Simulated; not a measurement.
CeO2: single-point calculation (part 2 of 2)

CeO2 (slab, 12 atoms in the cell); DFT, PBE, plane waves, PAW, no spin polarisation; cutoff 800 eV, 7×7×1 k-mesh, Gaussian smearing of 0.05 eV.

Geometry of the input (Å; fractional positions):
```
3.8637  0.0000  0.0000
0.0000  3.8637  0.0000
0.0000  0.0000  24.5622
O  0.5000  0.0000  0.3053
O  0.0000  0.5000  0.3053
Ce 0.5000  0.5000  0.3610
O  0.0000  0.5000  0.4166
O  0.5000  0.0000  0.4166
Ce 0.0000  0.0000  0.4722
O  0.5000  0.0000  0.5278
O  0.0000  0.5000  0.5278
Ce 0.5000  0.5000  0.5834
O  0.0000  0.5000  0.6390
O  0.5000  0.0000  0.6390
Ce 0.0000  0.0000  0.6947
```

```
SCF converged after 21 iterations
Free energy (F): -30854.178498 eV
Harris-Foulkes:  -30854.178498 eV  (|F-HF|=1.87e-8)
Internal energy: -30854.154146 eV  (E = F + TS)
E sigma→0 (E₀):  -30854.166322 eV
Entropy (-TS):   -0.024352 eV (-2.029 meV/atom)
Fermi energy:    2.005397 eV
Dipole field:    D = 0.255717 V/Å  (p = 0.518177 e·Å, saw-weighted, corrected)
Work function:   Φ+ = 3.0689 eV   Φ− = 9.3500 eV
Levels:          The Fermi level and band energies are counted from a zero that moves with the ramp; work functions are not
Vacuum region:   at the solve's end the planar-averaged density reaches 1.27e-5 e/Å³ inside the ramp window [0.9393, 0.0607] (bound 1e-5 e/Å³)
--- Per-component energies (eV) ---
  E_band       = -865.369847
  E_kinetic    = 2913.836387
  E_local      = -74270.991166  (includes V_loc(G=0)·N_el)
  E_nonlocal   = 158.833778
  E_hartree    = 36108.930926
  E_xc         = -1500.601738
  E_vxc        = -1765.613823  (∫ρ·V_xc dr)
  E_paw        = -23152.269611  (= ΣΔE_a)
  E_vpaw       = -119.429207  (= ΣTr[D̂ρ^β])
  E_aug_tail   = 0.001301  (compensation charges beyond the density's cutoff)
  E_efield     = 0.066253  (sawtooth field / dipole correction)
  E_vefield    = 0.132507  (∫n·V_field dr)
  E_ewald      = 28888.039724
  E_smearing   = -0.024352  (= −TS)
  E_closure    = -0.000000  (closes the sum)
  Σ components = -30854.178498   (vs F -30854.178498, Δ=0.00e0)
--- Forces (eV/Å), atoms counted from 1 ---
  atom   1  O      0.00000000     0.00000000     0.65547105
  atom   2  O     -0.00000000     0.00000000     0.65547105
  atom   3  Ce     0.00000000     0.00000000    -2.15918555
  atom   4  O      0.00000000     0.00000000     0.84410839
  atom   5  O     -0.00000000     0.00000000     0.84410839
  atom   6  Ce    -0.00000000     0.00000000    -1.67651237
  atom   7  O      0.00000000     0.00000000     0.88732763
  atom   8  O      0.00000000     0.00000000     0.88732763
  atom   9  Ce    -0.00000000     0.00000000    -1.96160859
  atom  10  O      0.00000000     0.00000000     2.00289136
  atom  11  O      0.00000000     0.00000000     2.00289136
  atom  12  Ce    -0.00000000     0.00000000    -2.98242241
  max |Σ_I F_I| component: 1.32e-4 eV/Å
--- Stress (GPa, compression-positive) ---
       -1.087811       0.000000      -0.000000
        0.000000      -1.087811       0.000000
       -0.000000       0.000000      -2.007239
  P = ⅓ Tr σ = -1.3943 GPa (-13.943 kbar)
--- Band table (eV; the first three rows and the last of 10) ---
  k-point 0: bands = ["-33.0725", "-32.1541", "-31.3324", "-30.4475", "-18.4546", "-17.2512", "-16.2325", "-16.2259", "-15.7710", "-15.7710", "-15.1319", "-14.9401", "-14.8278", "-14.8278", "-14.5013", "-14.3196", "-13.9815", "-13.9815", "-13.1243", "-13.0932", "-13.0932", "-13.0161", "-11.8300", "-10.5772", "-3.4461", "-3.3800", "-3.3800", "-3.3314", "-2.2454", "-2.2454", "-1.9693", "-1.8532", "-1.3553", "-1.3553", "-0.7888", "-0.7888", "-0.6310", "-0.5021", "-0.0097", "-0.0097", "0.4482", "0.4482", "1.1321", "1.1321", "1.1380", "1.2572", "1.5519", "2.0093", "2.1299", "2.1299", "2.1969", "2.2006", "2.2006", "2.2244", "2.3759", "2.3785", "2.3785", "2.5283", "2.5283", "2.6330", "2.8287", "2.8287", "2.8663", "3.1021", "3.3069", "3.3069", "3.4197", "3.5839", "3.5839", "3.6915", "3.9736", "3.9884", "4.1721", "4.1721", "4.3813", "4.4932", "4.4932", "4.6317", "5.0903", "5.4021", "5.7367", "6.1051", "6.9954", "7.0050"]
  k-point 1: bands = ["-33.0625", "-32.1423", "-31.3208", "-30.4365", "-18.4126", "-17.2805", "-16.7678", "-16.3156", "-15.7578", "-15.7250", "-15.3790", "-15.0740", "-14.8296", "-14.8169", "-14.6047", "-14.1823", "-13.9709", "-13.5320", "-13.3810", "-13.0864", "-13.0519", "-12.3837", "-11.8862", "-10.7515", "-3.3103", "-3.2959", "-3.2322", "-3.1606", "-2.2317", "-2.1117", "-1.8381", "-1.7565", "-1.4278", "-1.2060", "-0.8614", "-0.8553", "-0.5139", "-0.4645", "-0.1291", "0.0225", "0.3659", "0.3824", "1.0413", "1.0724", "1.2167", "1.4324", "1.5965", "2.0107", "2.0352", "2.0508", "2.1600", "2.1821", "2.2289", "2.2594", "2.3710", "2.4069", "2.4145", "2.5089", "2.5501", "2.6415", "2.7143", "2.8042", "2.8872", "3.1576", "3.2804", "3.3082", "3.4146", "3.4596", "3.5528", "3.7069", "3.9677", "4.0319", "4.1389", "4.1805", "4.3387", "4.3920", "4.4709", "4.6387", "5.1997", "5.3628", "5.6153", "6.2544", "6.8274", "6.9225"]
  k-point 2: bands = ["-33.0399", "-32.1155", "-31.2945", "-30.4117", "-18.3376", "-17.6531", "-17.0674", "-16.6351", "-16.0445", "-15.7277", "-15.5763", "-15.1627", "-14.9915", "-14.7924", "-14.4966", "-14.0510", "-13.9469", "-13.5254", "-13.1928", "-13.0712", "-12.7268", "-12.1653", "-11.4226", "-11.1005", "-3.1141", "-3.0255", "-2.9810", "-2.6074", "-2.2450", "-1.9077", "-1.6229", "-1.5442", "-1.3758", "-1.1700", "-0.9599", "-0.8145", "-0.4751", "-0.4071", "-0.1076", "-0.0549", "0.2045", "0.4504", "0.8893", "1.0253", "1.3167", "1.6464", "1.7181", "1.7928", "1.9430", "2.0964", "2.1468", "2.1689", "2.2191", "2.2801", "2.3790", "2.4167", "2.4616", "2.4851", "2.4889", "2.6431", "2.7183", "2.7678", "2.9476", "3.2208", "3.2251", "3.2535", "3.3606", "3.3855", "3.5181", "3.7318", "3.8011", "4.0713", "4.1251", "4.1305", "4.2312", "4.3287", "4.4412", "4.6502", "5.0861", "5.3332", "5.8257", "6.5254", "6.7645", "7.2024"]
  k-point 9: bands = ["-32.9751", "-32.0331", "-31.2135", "-30.3317", "-18.4431", "-18.4081", "-17.2856", "-17.2259", "-16.3435", "-16.2577", "-15.9281", "-15.3276", "-15.1920", "-14.9628", "-14.5758", "-14.3822", "-14.0270", "-13.4023", "-13.1435", "-12.8851", "-11.9499", "-11.9348", "-10.7059", "-10.6962", "-3.4248", "-3.2453", "-2.2098", "-1.9192", "-1.7261", "-1.5663", "-1.3069", "-1.0733", "-1.0335", "-0.9265", "-0.5832", "-0.4695", "-0.2300", "-0.1300", "0.0010", "0.2699", "0.3303", "0.6046", "0.8305", "0.9325", "1.4309", "1.6961", "1.8152", "1.8162", "2.1297", "2.1427", "2.2280", "2.2573", "2.2640", "2.3173", "2.3834", "2.3938", "2.5780", "2.5867", "2.5928", "2.6395", "2.7478", "3.0898", "3.1231", "3.1326", "3.2344", "3.2816", "3.3291", "3.3449", "3.4199", "3.9992", "4.0144", "4.0341", "4.0599", "4.0663", "4.0770", "4.1849", "4.2012", "4.2577", "4.9313", "5.0531", "6.1773", "6.8326", "7.6087", "7.7584"]
```

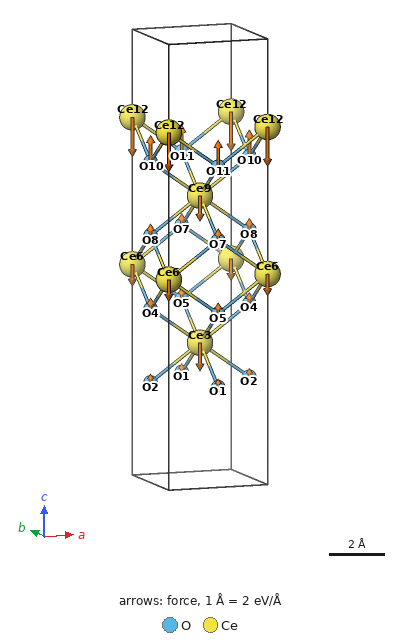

Fig. 1: Forces on the atoms as orange arrows (ball-and-stick view of the cell of the calculation, with the vacuum cut short, seen slightly off an axis; atoms are numbered from 1 in the order of the input). The largest act on Ce12 (2.98 eV/Å); Ce3 (2.16 eV/Å); O10, O11 (2.00 eV/Å); Ce9 (1.96 eV/Å), among others. The geometry is not a stationary point of this energy.

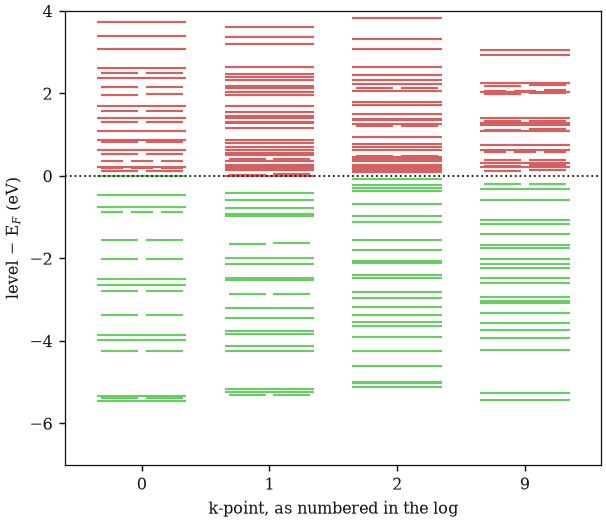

Fig. 2: Kohn–Sham levels near the Fermi level (dotted) at the few k-points that the log prints; levels within 0.02 eV of each other stand side by side. The system is metallic on the full mesh.

**Summary**

- outcome: converged
- electrons treated: 96
- free energy: −30854.1785 eV
- Fermi energy: 2.005 eV
- gap on the k-point mesh: none (metallic)
- largest force (length of the vector): 2.982 eV/Å
- wall time: 25 s (CPU time 48 s)
- peak memory: 1.6 GiB

Settings noted for this run: basis.ecutwfc set to 58.8 Ry (from 420). Warnings of the run: the density in the vacuum is higher than it should be, so vacuum levels may be off. The f shell of Ce is treated without spin polarisation, U or a localised state, so a metallic result may be an artefact of the set-up.

Hardware used: 2 threads of AMD EPYC 9R45 (Zen 5). The host was shared with other jobs. The program was a development build.
